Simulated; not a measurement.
Si, as given below.

Space group Fmmm (No. 69). a = 3.278 Å, b = 4.144 Å, c = 4.294 Å, α = 90.00°, β = 90.00°, γ = 90.00°
```
atom  site  symmetry       x       y       z
  Si    4b       mmm  0.5000  0.0000  0.0000
```

Basis of the simulation: coordinates from a relaxation with the program, DFT PBE, scalar-relativistic, plane waves, PAW; the starting structure was generated, so it need not be a known form of this composition.

Where will the first 5 clear peaks of its X-ray PDF lie (peak width σ = 0.10 Å), and from which pairs do they come?

Answer. 1. 2.67 Å: Si–Si at 2.64–2.70 Å
2. 2.97 Å: Si–Si at 2.98 Å
3. 3.27 Å: Si–Si at 3.28 Å
4. 4.41 Å: Si–Si at 4.29–4.43 Å
5. 4.99 Å: Si–Si at 4.95–5.04 Å

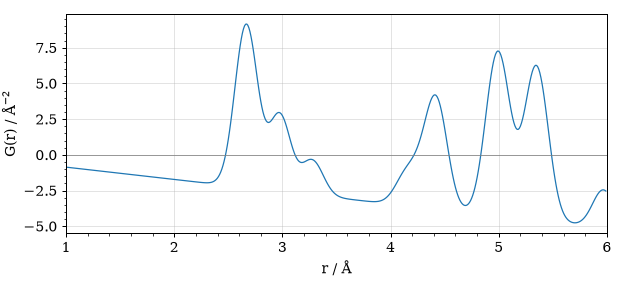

Computed X-ray G(r), with each pair weighted by the product of the atomic numbers (X-ray weights at Q = 0) and a uniform peak width σ = 0.10 Å, damped by exp(−(Q_damp r)²/2) with Q_damp = 0.020 Å⁻¹. There is no Q-range truncation.

Time and hardware: the PBE cell relaxation behind this took 4.5 min (wall time) on one thread (processor not recorded). The program was a development build.
